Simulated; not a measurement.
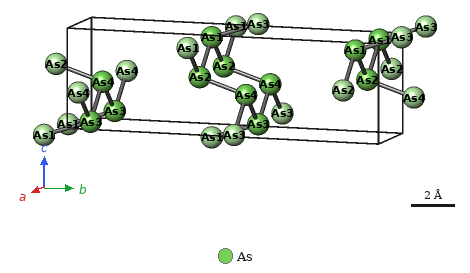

The structure (ball-and-stick view of the cell 2 times as large as that of the calculation, set on its symmetry axes, seen slightly off an axis; neighbours outside the cell are drawn fainter; atoms are numbered from 1 in the order of the input). Near neighbours in the crystal (not all of them lie inside the picture): As has 3 As at 2.44 Å.

# As: a changed input and its effect

System: As (Cmce, 4 atoms in the cell).
Method of run 1: DFT, revPBE, plane waves (420 eV) with PAW, scalar-relativistic, no spin polarisation.

Text and figures count atoms from 1; the logs count them from 0 in places.

**Input, run 1**
```yaml
crystal:
  lattice:
    - [1.792270371, -7.7800232904, 0.0]
    - [1.792270371, 7.7800232904, 0.0]
    - [0.0, 0.0, 4.8014021808]
  atoms:
    - { symbol: As, position: [0.0746071071, 0.9253928929, 0.9226424984] }
    - { symbol: As, position: [0.5746071071, 0.4253928929, 0.5773575016] }
    - { symbol: As, position: [0.9253928929, 0.0746071071, 0.0773575016] }
    - { symbol: As, position: [0.4253928929, 0.5746071071, 0.4226424984] }
hamiltonian:
  xc: revpbe
  pseudopotentials:
    kind: paw
    paw:
      As: "pseudopotentials/As.paw"
basis:
  ecutwfc: 420
  fft_grid_basis: typed
kpoints:
  mp_grid: { grid: [12, 12, 9], shift: [0, 0, 0] }
magnetization:
  spin_polarized: false
scf:
  occupations: { method: fermi_dirac, width: 0.1 }
output:
  stress: true
```

Hardware: 2 threads of an Arm (aarch64) CPU, shared host.

**Output, shortened to warnings, some set-up lines, iterations and results (run 1)**
```
Basis set: ecut = 420 eV, 2587 PW (Γ)
Symmetry: 8 space group operations
k-points: 215 of 1296
Initial density: superposition of atomic densities (neutral atoms: chi_scale 0, normalization atom), corrected by the library's trained network
[...]
SCF iter   1: F=—  HF=-19441.148917 eV  |F-HF|=—  |Δ(HF+E_count)|=         —  Δρ=2.33e-3  dr2=1.46e-2  ethr=1.77e-3  ⟨swp⟩=6.1  Hψ=28841  notcnv=0
SCF iter   2: F=—  HF=-19441.146166 eV  |F-HF|=—  |Δ(HF+E_count)|=   2.75e-3  Δρ=1.14e-3  dr2=2.43e-3  ethr=2.44e-5  ⟨swp⟩=2.3  Hψ=15663  notcnv=0
SCF iter   3: F=—  HF=-19441.146261 eV  |F-HF|=—  |Δ(HF+E_count)|=   9.46e-5  Δρ=3.56e-4  dr2=1.55e-4  ethr=4.05e-6  ⟨swp⟩=2.9  Hψ=14360  notcnv=0
SCF iter   4: F=—  HF=-19441.146304 eV  |F-HF|=—  |Δ(HF+E_count)|=   4.32e-5  Δρ=1.58e-4  dr2=3.73e-5  ethr=2.59e-7  ⟨swp⟩=2.0  Hψ=13998  notcnv=0
SCF iter   5: F=—  HF=-19441.146368 eV  |F-HF|=—  |Δ(HF+E_count)|=   6.42e-5  Δρ=3.35e-5  dr2=2.61e-6  ethr=6.22e-8  ⟨swp⟩=2.0  Hψ=9759  notcnv=0
SCF iter   6: F=—  HF=-19441.146371 eV  |F-HF|=—  |Δ(HF+E_count)|=   2.94e-6  Δρ=9.46e-6  dr2=1.34e-7  ethr=4.35e-9  ⟨swp⟩=2.0  Hψ=14059  notcnv=0
SCF iter   7: F=-19441.146371 eV  HF=-19441.146371 eV  |F-HF|=5.95e-9  |Δ(HF+E_count)|=   7.14e-8  Δρ=2.39e-6  dr2=8.21e-9  ethr=1.67e-10  ⟨swp⟩=4.5  Hψ=27893  notcnv=0
SCF 1 converged in 7 iterations: F = -19441.146371 eV  dr2 = 8.21e-9
SCF converged after 7 iterations
Free energy (F): -19441.146371 eV
Harris-Foulkes:  -19441.146371 eV  (|F-HF|=5.95e-9)
Internal energy: -19441.145479 eV  (E = F + TS)
E sigma→0 (E₀):  -19441.145925 eV
Entropy (-TS):   -0.000892 eV (-0.223 meV/atom)
Fermi energy:    5.367946 eV
--- Per-component energies (eV) ---
  E_band       = -1243.954748
  E_kinetic    = 411.036340
  E_local      = -11751.959397  (includes V_loc(G=0)·N_el)
  E_nonlocal   = -2686.718920
  E_hartree    = 6081.448794
  E_xc         = -317.067673
  E_vxc        = -316.211584  (∫ρ·V_xc dr)
  E_paw        = -7354.197356  (= ΣΔE_a)
  E_vpaw       = 937.006149  (= ΣTr[D̂ρ^β])
  E_aug_tail   = 0.000026  (compensation charges beyond the density's cutoff)
  E_ewald      = -3823.014035
  E_core_change = -0.673258  (= ΣΔE_core)
  E_smearing   = -0.000892  (= −TS)
  E_closure    = 0.000000  (closes the sum)
  Σ components = -19441.146371   (vs F -19441.146371, Δ=0.00e0)
--- Stress (GPa, compression-positive) ---
        4.139638       0.000000       0.000000
        0.000000       3.174254       0.000000
        0.000000       0.000000       3.707963
  P = ⅓ Tr σ = 3.6740 GPa (36.740 kbar)
```

For run 2 the input was changed thus:
```diff
-    - [1.792270371, -7.7800232904, 0.0]
-    - [1.792270371, 7.7800232904, 0.0]
-    - [0.0, 0.0, 4.8014021808]
+    - [1.7659096246, -7.665594561, 0.0]
+    - [1.7659096246, 7.665594561, 0.0]
+    - [0.0, 0.0, 4.730783067]
```

What does this change do to the results?

With the same functional and potentials, run 2 lies 44.4 meV per atom higher. The pressure goes from 3.67 to 6.19 GPa. The volume per atom goes from 33.48 to 32.02 Å³. The cell is scaled evenly with the atoms at fixed fractional positions, so −ΔP/Δ ln V estimates the bulk modulus midway between the two volumes: about 57 GPa. The number of SCF iterations is the same. The plane waves at Γ go from 2587 to 2507.

**Output, shortened to warnings, some set-up lines, iterations and results (run 2)**
```
Basis set: ecut = 420 eV, 2507 PW (Γ)
Symmetry: 8 space group operations
k-points: 215 of 1296
Initial density: superposition of atomic densities (neutral atoms: chi_scale 0, normalization atom), corrected by the library's trained network
[...]
SCF iter   1: F=—  HF=-19440.972010 eV  |F-HF|=—  |Δ(HF+E_count)|=         —  Δρ=2.44e-3  dr2=1.60e-2  ethr=1.77e-3  ⟨swp⟩=6.0  Hψ=28817  notcnv=0
SCF iter   2: F=—  HF=-19440.968646 eV  |F-HF|=—  |Δ(HF+E_count)|=   3.36e-3  Δρ=1.19e-3  dr2=2.58e-3  ethr=2.67e-5  ⟨swp⟩=2.6  Hψ=15781  notcnv=0
SCF iter   3: F=—  HF=-19440.968678 eV  |F-HF|=—  |Δ(HF+E_count)|=   3.21e-5  Δρ=3.81e-4  dr2=1.67e-4  ethr=4.30e-6  ⟨swp⟩=3.0  Hψ=14433  notcnv=0
SCF iter   4: F=—  HF=-19440.968715 eV  |F-HF|=—  |Δ(HF+E_count)|=   3.77e-5  Δρ=1.67e-4  dr2=3.77e-5  ethr=2.79e-7  ⟨swp⟩=2.0  Hψ=13991  notcnv=0
SCF iter   5: F=—  HF=-19440.968782 eV  |F-HF|=—  |Δ(HF+E_count)|=   6.67e-5  Δρ=3.46e-5  dr2=2.51e-6  ethr=6.29e-8  ⟨swp⟩=2.0  Hψ=9758  notcnv=0
SCF iter   6: F=—  HF=-19440.968785 eV  |F-HF|=—  |Δ(HF+E_count)|=   3.06e-6  Δρ=9.59e-6  dr2=1.37e-7  ethr=4.19e-9  ⟨swp⟩=2.0  Hψ=14060  notcnv=0
SCF iter   7: F=-19440.968785 eV  HF=-19440.968785 eV  |F-HF|=2.95e-9  |Δ(HF+E_count)|=   4.24e-8  Δρ=2.41e-6  dr2=8.43e-9  ethr=1.67e-10  ⟨swp⟩=4.9  Hψ=28147  notcnv=0
SCF 1 converged in 7 iterations: F = -19440.968785 eV  dr2 = 8.43e-9
SCF converged after 7 iterations
Free energy (F): -19440.968785 eV
Harris-Foulkes:  -19440.968785 eV  (|F-HF|=2.95e-9)
Internal energy: -19440.967673 eV  (E = F + TS)
E sigma→0 (E₀):  -19440.968229 eV
Entropy (-TS):   -0.001112 eV (-0.278 meV/atom)
Fermi energy:    5.835044 eV
--- Per-component energies (eV) ---
  E_band       = -1220.412411
  E_kinetic    = 413.606570
  E_local      = -11662.909724  (includes V_loc(G=0)·N_el)
  E_nonlocal   = -2686.531377
  E_hartree    = 6048.135995
  E_xc         = -318.222449
  E_vxc        = -317.792528  (∫ρ·V_xc dr)
  E_paw        = -7354.291100  (= ΣΔE_a)
  E_vpaw       = 936.946501  (= ΣTr[D̂ρ^β])
  E_aug_tail   = 0.000031  (compensation charges beyond the density's cutoff)
  E_ewald      = -3880.082359
  E_core_change = -0.673258  (= ΣΔE_core)
  E_smearing   = -0.001112  (= −TS)
  E_closure    = 0.000000  (closes the sum)
  Σ components = -19440.968785   (vs F -19440.968785, Δ=0.00e0)
--- Stress (GPa, compression-positive) ---
        7.027535       0.000000       0.000000
        0.000000       5.305301       0.000000
        0.000000       0.000000       6.240709
  P = ⅓ Tr σ = 6.1912 GPa (61.912 kbar)
```

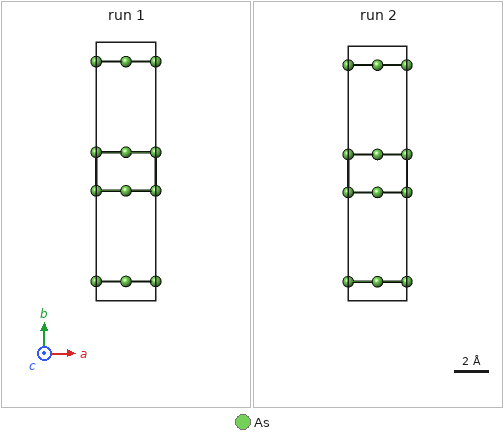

The two input geometries at one scale (ball-and-stick view of the cell 2 times as large as that of the calculation, set on its symmetry axes, along the c axis). No atom moves by more than 0.005 Å relative to the cell. Cell: a 3.585 → 3.532 Å (−1.5 %), b 15.560 → 15.331 Å (−1.5 %), c 4.801 → 4.731 Å (−1.5 %). Volume −4.3 %. Among the contacts that change: As–As 2.441 → 2.406 Å.

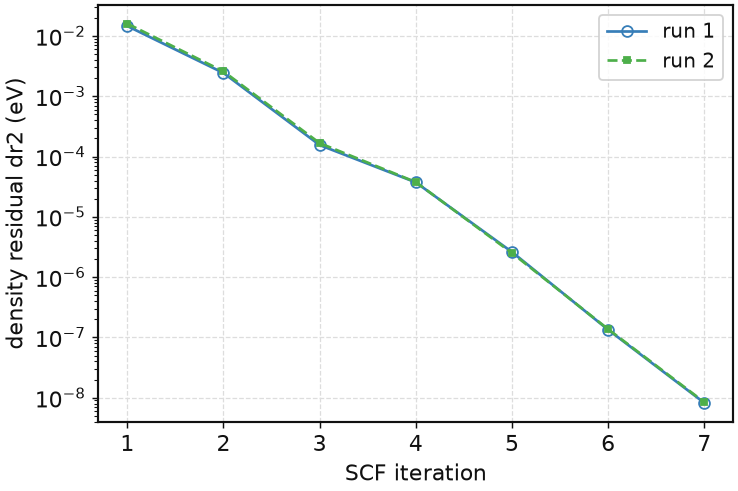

Convergence of the two runs: density residual dr2 against the SCF iteration. Run 1 takes 7 iterations in all, and run 2 takes 7.

**The two runs side by side**

| quantity | run 1 | run 2 |
| --- | --- | --- |
| outcome | converged | converged |
| free energy per atom (eV) | −4860.2866 | −4860.2422 |
| pressure (GPa) | 3.67 | 6.19 |
| volume per atom (Å³) | 33.48 | 32.02 |
| SCF iterations | 7 | 7 |
| irreducible k-points | 215 | 215 |
| plane waves at Γ | 2587 | 2507 |
| wall time (shared host) | 29 s | 26 s |

For run 2: The cell is under a pressure of 6.2 GPa at this level, so it is not at its volume of zero pressure.
